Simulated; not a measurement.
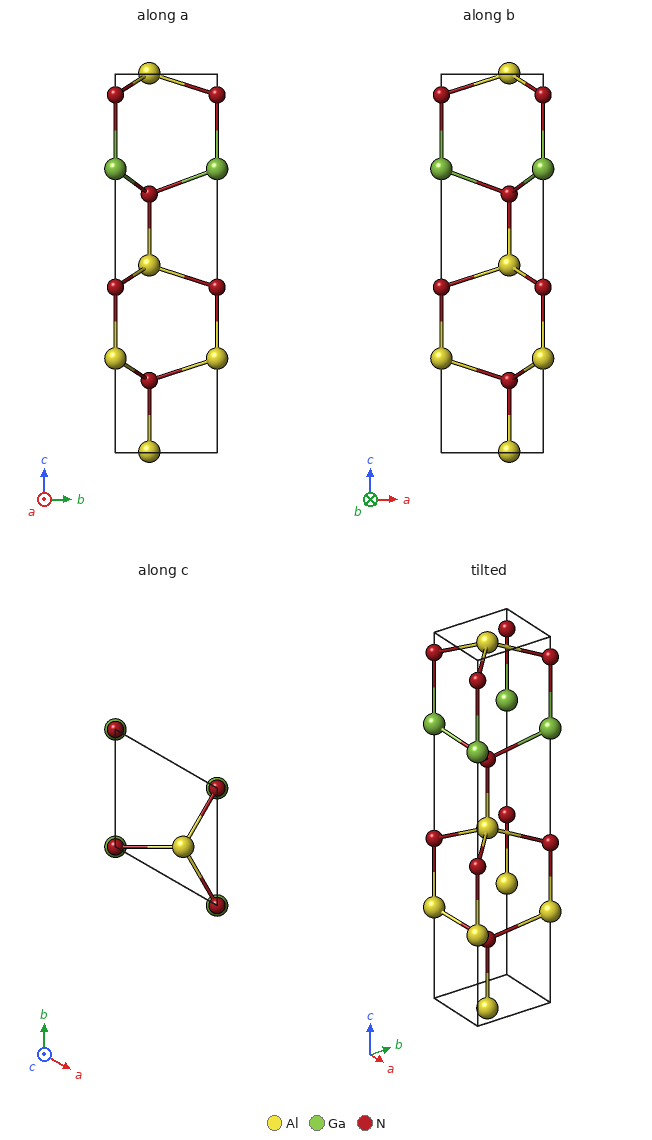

Ball-and-stick representation of a periodic structure, projected along the a axis, along the b axis, along the c axis and slightly off an axis. Lines trace the edges of the conventional unit cell.

Lattice parameters: a = 3.151 Å, b = 3.151 Å, c = 10.162 Å, α = 90.00°, β = 90.00°, γ = 120.00°. Put a along x and b in the xy plane.

Write down what is shown as a POSCAR file, with free fractional coordinates to two decimals.

Answer.
```
Al Ga N
1.0
     3.151    0.000    0.000
    -1.576    2.729    0.000
     0.000    0.000   10.162
Al Ga N
3 1 4
Direct
  0.6667 0.3333 0.00
  0.6667 0.3333 0.49
  0.00 0.00 0.25
  0.00 0.00 0.75
  0.6667 0.3333 0.19
  0.6667 0.3333 0.68
  0.00 0.00 0.44
  0.00 0.00 0.94
```

Provenance: a structure type filled with these elements by a generator (whether the compound takes this form wasn't checked). Earlier steps of the study, as a rule a relaxation of our own, may have changed the cell and positions, so they can lie some per cent off the listed ones. The program was used for an electronic-structure calculation on it.

The run behind this (8 atoms in its input) took 5.1 s of wall time on 4 threads of Arm Neoverse V2, with a peak memory of 0.44 GiB. The command was `dft run input.yaml --threads 4 --pin off --max-ram 8192MiB --backend cpu --events-out ev --progress --plain --runs-dir out`. The host was shared with other jobs. The program was a development build.
